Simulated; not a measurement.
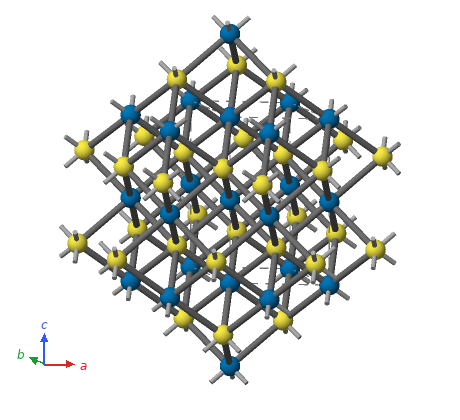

The net above was derived from one of the structures below (computed or model cells, partly hypothetical) by pruning terminal atoms and folding two-connected atoms into edges (only the bonds listed count; of a layer or chain structure one layer or chain is shown).

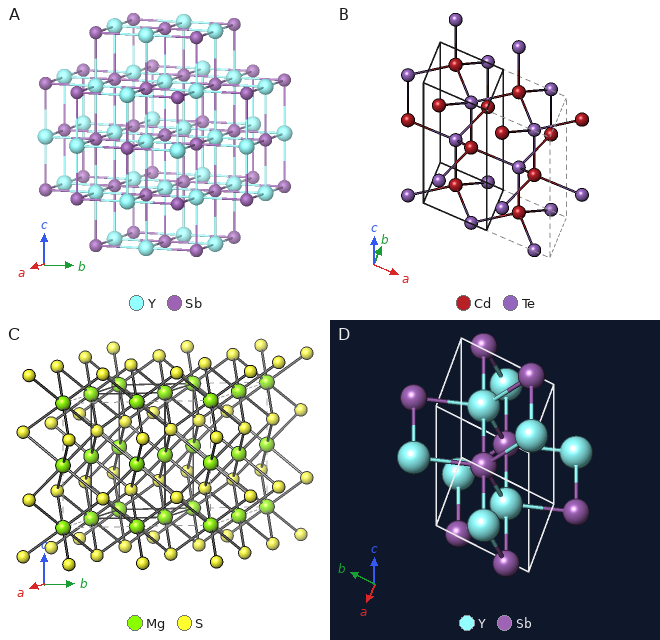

A: YSb (bonds: Sb–Y below 3.5 Å)
B: CdTe (bonds: Cd–Te below 3.2 Å)
C: MgS (bonds: Mg–S below 2.9 Å)
D: YSb (bonds: Sb–Y below 3.5 Å)
All are geometries used in or obtained from electronic-structure calculations.

Which structure gives this net?

C, MgS: a binodal (6,6)-connected, three-periodic net; S is a 6-connected node; Mg is a 6-connected node, in the ratio 1:1. It is the nia net, known from NiAs. The others give a uninodal 6-connected, three-periodic net (A), a uninodal 4-connected, three-periodic net (B) and a uninodal 5-connected, three-periodic net (D).

Cost: 4 timed runs behind this (inputs of 2 to 4 atoms) needed 1.7 to 35 s of wall time each, on 2 to 4 threads of various AMD EPYC and Intel Xeon processors (where recorded). Some hosts were shared, so the times are rough. The program was a development build.
